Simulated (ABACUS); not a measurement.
## A series of single points on ZrB

System: ZrB (Pmm2, 2 atoms in the cell).
Method: Kohn-Sham DFT of a periodic cell, PBE, PseudoDojo NC SR 0.4.1 PBE standard, no spin polarisation (ABACUS 3.10.1).

The 7 runs differ only in the geometry, by an even scaling of the cell at fixed fractional positions. The structure was built on a prototype by a generator; it need not be a known phase.

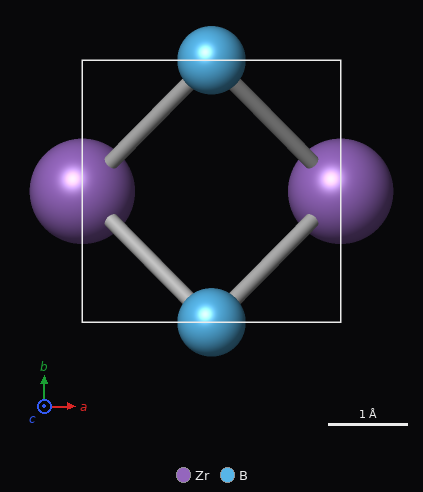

Figure 1. The structure of run 4 (ball-and-stick view of the cell of the calculation, along the c axis; atoms are numbered from 1 in the order of the input). An atom can appear more than once, as a periodic image.

## The input of run 4
```
INPUT_PARAMETERS
suffix              ZrB
calculation         scf
basis_type          pw
pseudo_dir          ./
symmetry            1
dft_functional      pbe
ecutwfc             76
pseudo_rcut         7
nspin               1
nbands              12
ks_solver           dav
smearing_method     fd
smearing_sigma      0.00367493
scf_thr             1e-08
scf_nmax            100
mixing_type         broyden
mixing_beta         0.7
cal_force           1
cal_stress          1
kpar                4
```

## File STRU of run 4
```
ATOMIC_SPECIES
Zr 91.2240 Zr.upf
B 10.8100 B.upf

LATTICE_CONSTANT
1.8897261246

LATTICE_VECTORS
3.3062878900 0.0000000000 0.0000000000
0.0000000000 3.3548418900 0.0000000000
0.0000000000 0.0000000000 2.9433425900

ATOMIC_POSITIONS
Direct

Zr
0.0
1
0.0000000000 0.5000000000 0.1430201400 1 1 1

B
0.0
1
0.5000000000 0.0000000000 0.7684669200 1 1 1
```

## File KPT of run 4
```
K_POINTS
0
Gamma
8 8 9 0 0 0
```

Command:
```bash
OMP_NUM_THREADS=1 mpirun -np 4 abacus > log
```

Lattice vectors (Å) and fractional positions of run 4:
```
   3.306288    0.000000    0.000000
   0.000000    3.354842    0.000000
   0.000000    0.000000    2.943343
Zr  0.000000  0.500000  0.143020
B   0.500000  0.000000  0.768467
```

Run 5 differs from it as follows:
```diff
-3.3062878900 0.0000000000 0.0000000000
-0.0000000000 3.3548418900 0.0000000000
-0.0000000000 0.0000000000 2.9433425900
+3.3281844744 0.0000000000 0.0000000000
+0.0000000000 3.3770600335 0.0000000000
+0.0000000000 0.0000000000 2.9628354931
```

## Results, with one run withheld

```csv
run,volume per atom (Å³),"free energy per atom, from the lowest run given (meV)",pressure (GPa)
1,15.344,0.00,−10.35
2,15.671,23.27,−12.49
3,15.997,50.67,−14.40
4,16.324,81.74,−16.11
5,16.650,?,?
6,16.977,153.34,−18.97
7,17.303,193.18,−20.16
```

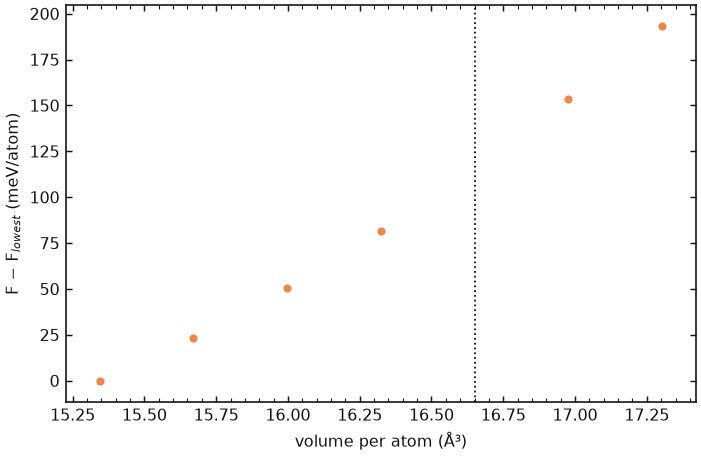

Figure 2. Free energy per atom of the runs given; the dotted line marks run 5.

What should run 5 give?

A cubic polynomial in V^(−2/3) (the Birch–Murnaghan form), fitted to the 6 runs given, misses them by at most 0.03 meV per atom. With x = V^(−2/3) − 0.15590 Å⁻², it reads F = 73.954 − 15300 x + 5.0869e+05 x² − 1.8355e+05 x³ (meV per atom). At run 5 it gives 116.03 meV per atom, and the run itself gives 116.09. The slope of the fit gives a pressure −dF/dV of −17.59 GPa there, and the run prints −17.62 GPa. The fit has no minimum inside this range.

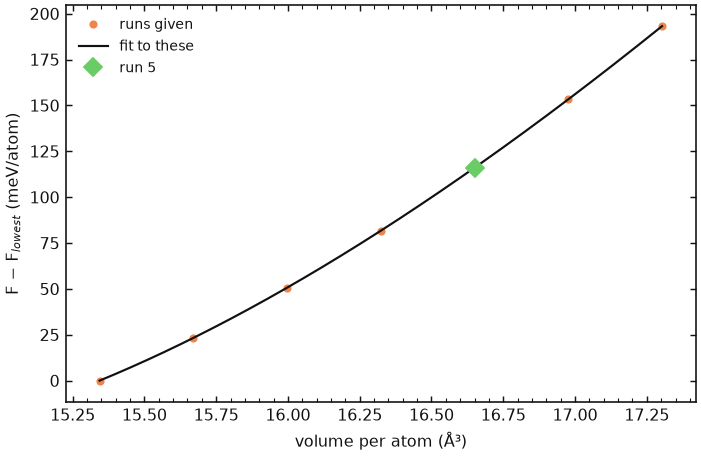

Figure 3. The fit and the withheld run.

## Some lines of the output (run 5)
```
[...]
                             Volume (A^3) = 33.3007
 E_Fermi        0.8519421052         11.5912669975
 E_Fermi        0.8423027663         11.4601170631
 E_Fermi        0.8532219851         11.6086806563
 E_Fermi        0.8504357529         11.5707720224
 E_Fermi        0.8510832585         11.5795817875
 E_Fermi        0.8511171159         11.5800424411
 E_Fermi        0.8511090381         11.5799325370
 E_KS(sigma->0) -107.0814646531      -1456.9180694683
 E_Fermi        0.8511089426         11.5799312386
 final etot is -1456.9260763 eV
 EFERMI = 11.579931239 eV
 TOTAL-PRESSURE: -176.202392 KBAR
 !FINAL_ETOT_IS -1456.9260762661772333 eV
```

Run times: 7 timed runs behind this (PBE equation of state; inputs of 2 atoms) took 8.2 to 8.5 s of wall time each (median 8.4 s), on 4 MPI ranks of Intel Xeon 6975P-C (Granite Rapids). The hosts were shared with other jobs.
